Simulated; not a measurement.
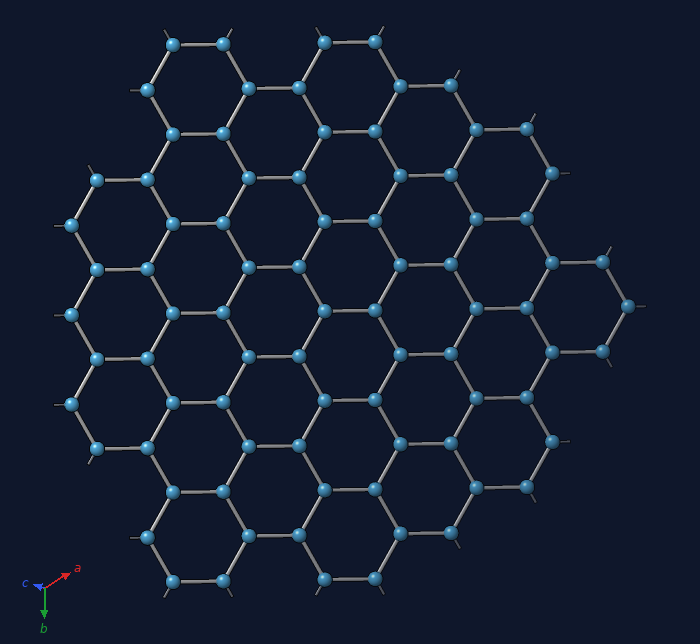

The picture shows a finite piece of the underlying net of a crystal structure, nodes on the atoms' positions. Nodes are coloured by topological kind. One layer is drawn. Short stubs are edges that leave the cut-out.

Question: What net is this?

Answer: A uninodal 3-connected, two-periodic (layers) net. It is the hcb net, known from graphene.

Question: Give point symbol and coordination sequence.

Answer: 6^3, sequence 3, 6, 9, 12, 15, 18.

Where the net comes from. The compound is VBr₃ (space group R-3, No. 148), taken as the end point of a relaxation with DFT, PAW plane waves, pbe; the starting structure was generated, so it need not be a known form of this composition. Bonds are taken as Br–V below 2.8 Å. Simplification: prune 0- and 1-connected atoms, fold 2-connected ones into links. Two bridges between the same pair of nodes count as one edge. V is a 3-connected node. Br becomes part of the edges.

Cost: the run behind this (8 atoms in its input) took 49 s of wall time on 2 threads (processor not recorded). Launch command: `dft run input.yaml --threads 2 --pin off --max-ram 3584MiB --backend cpu --events-out ev --progress --plain --runs-dir out`. The program was a development build.
